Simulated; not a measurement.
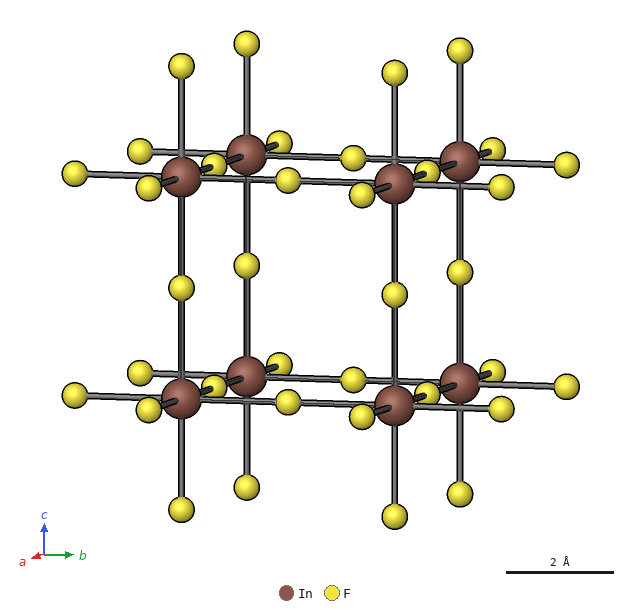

The image is a ball-and-stick drawing of a crystal, viewed slightly off an axis. Atoms at the boundary of the conventional unit cell (the box) are drawn once for each face, edge or corner they touch. The bonded neighbours beyond the faces are included. Cell: a = 4.18 Å, b = 4.18 Å, c = 4.18 Å, α = 90.00°, β = 90.00°, γ = 90.00°.

Note that this is a generated cell, made by putting these elements into a known structure type (the compound may or may not exist in this form), and that it hasn't been relaxed. It was the input of a calculation with the program.

Describe the crystal.

Answer. The compound is InF$_{3}$. It belongs to space group Pm-3m (No. 221) and has a primitive cubic lattice. Structure type: ReO₃ type. Content of the cell: 1 In, 3 F (Z = 1). Each In atom has six F in an octahedral arrangement at about 2.1 Å around it. F is coordinated by two In in a linear arrangement at about 2.1 Å. The bonds build a three-dimensional framework.

Computational set-up: unnamed code, DFT, PAW plane waves, r2SCAN, a basis cut at 500 eV, a 6×6×6 k-point mesh, Fermi-Dirac smearing of 0.1 eV, no spin polarisation.

How large a gap does the method give, if there is one?

Answer. An insulator at this level, with a gap of 4.63 eV on the k-mesh.

What are the atomic charges by Bader's partition?

Answer. In +2.27 e; F -0.76 e.

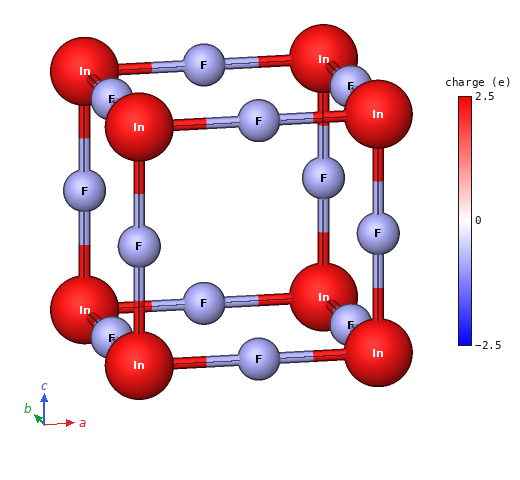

The atoms coloured by those charges. The run's cell of 4 atoms is drawn.

Is this the optimised geometry for these settings?

Answer. No. All forces vanish to within 0.01 eV/Å. The pressure is -2.7 GPa, so the cell would contract.

The run behind this (4 atoms in its input) took 30 s of wall time on one thread (processor not recorded). The program was a development build.
